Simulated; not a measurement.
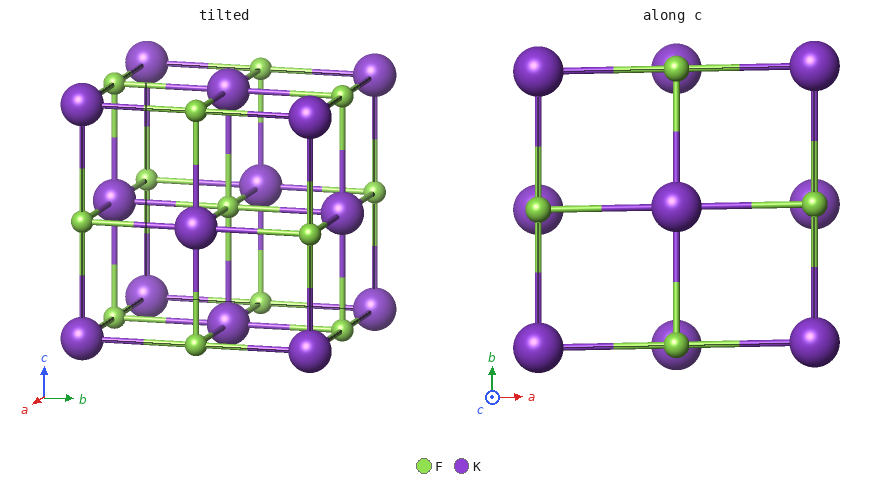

We look at a ball-and-stick model of the crystal slightly off an axis and along the c axis. The box is the drawn cell (a repeat of the simulation cell); atoms on or close to its faces, edges and corners are drawn wherever they repeat.

KF, a = 5.318 Å, b = 5.318 Å, c = 5.318 Å, α = 90.00°, β = 90.00°, γ = 88.85°. Strictly the space group is Immm (No. 71, within 0.01 Å). It is a distorted form of a face-centred cubic structure, space group Fm-3m (No. 225) within 0.25 Å: rock salt (NaCl type). Its origin is a structure type filled with these elements by a generator (whether the compound takes this form wasn't checked). The cell was then strained or its atoms displaced on purpose. A calculation with the program used it as input.

This one geometry was computed with an electronic-structure code (DFT, plane waves, PAW) at three levels of theory: HSE06, PBE and r2SCAN. It was relaxed with r2SCAN and then strained.

**Which level gives the highest pressure at this volume, and what does that say about its equilibrium volume?**

Highest: PBE (1.9 GPa), which points to the largest equilibrium volume. Lowest, with the smallest volume: r2SCAN (0.0 GPa). Levels within 0.5 GPa of each other can't be told apart.

**How does the band gap change with the level of theory?**

PBE: a gap of 6.25 eV, direct; r2SCAN: a gap of 6.90 eV, direct; HSE06: a gap of 8.25 eV, direct.

**Collect the results in a table.**

| level | cutoff (eV) | k-mesh of the run's cell | gap (eV) | pressure (GPa) |
| --- | --- | --- | --- | --- |
| HSE06 | 420 | 6×6×6 | 8.25 | 1.0 |
| PBE | 420 | 8×8×8 | 6.25 | 1.9 |
| r2SCAN | 500 | 8×8×8 | 6.90 | 0.0 |

Gaps are taken on the k-mesh, the band path or extra points of each run.

Wall-clock times with 2 atoms in the input: PBE single point, 1.8 s; r2SCAN single point, 3.8 s; HSE06 single point, 34 s. They ran on 2 threads (processor not recorded). The times give a sense of scale, and aren't a controlled comparison. The program was a development build.
